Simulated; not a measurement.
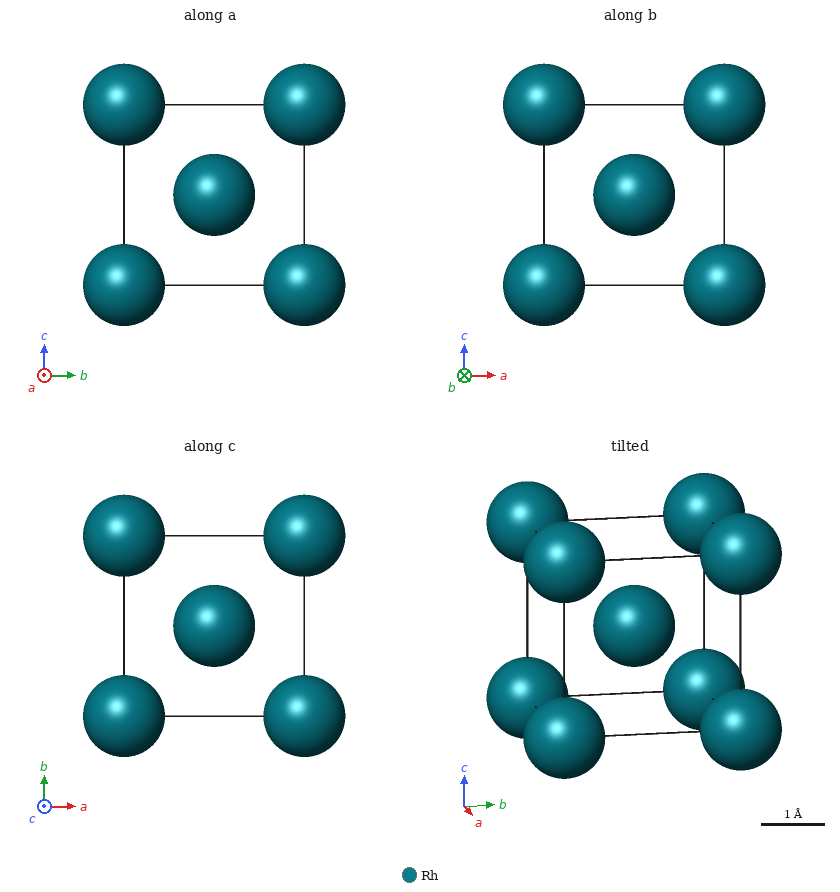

The crystal in a spheres-only representation, seen along the a axis, along the b axis, along the c axis and slightly off an axis. The wireframe shows the conventional unit cell.

Lattice parameters: a = 2.9041 Å, b = 2.9041 Å, c = 2.9041 Å, α = 90.000°, β = 90.000°, γ = 90.000°.

> Set out the cell and atoms as a CIF in P1 with every atom of the cell.

```cif
data_structure
_symmetry_space_group_name_H-M 'P 1'
_symmetry_Int_Tables_number 1
_cell_length_a 2.9041
_cell_length_b 2.9041
_cell_length_c 2.9041
_cell_angle_alpha 90.000
_cell_angle_beta 90.000
_cell_angle_gamma 90.000
_cell_volume 24.49
loop_
_atom_site_label
_atom_site_type_symbol
_atom_site_fract_x
_atom_site_fract_y
_atom_site_fract_z
_atom_site_occupancy
Rh1 Rh 0.0000 0.0000 0.0000 1
Rh2 Rh 0.5000 0.5000 0.5000 1
```

The starting point was a structure type filled with this element by a generator (whether the element takes this form wasn't checked). Earlier steps of the study may have refined or changed the cell and positions. The program was used for an electronic-structure calculation on it.

At this level of theory the cell isn't at rest (compressed, at 47 GPa), so its distances can differ from those at equilibrium, the more so the softer the solid.

The PBEsol equation of state behind this took 0.51 s (wall time) on 2 threads (processor not recorded). The program was a development build.
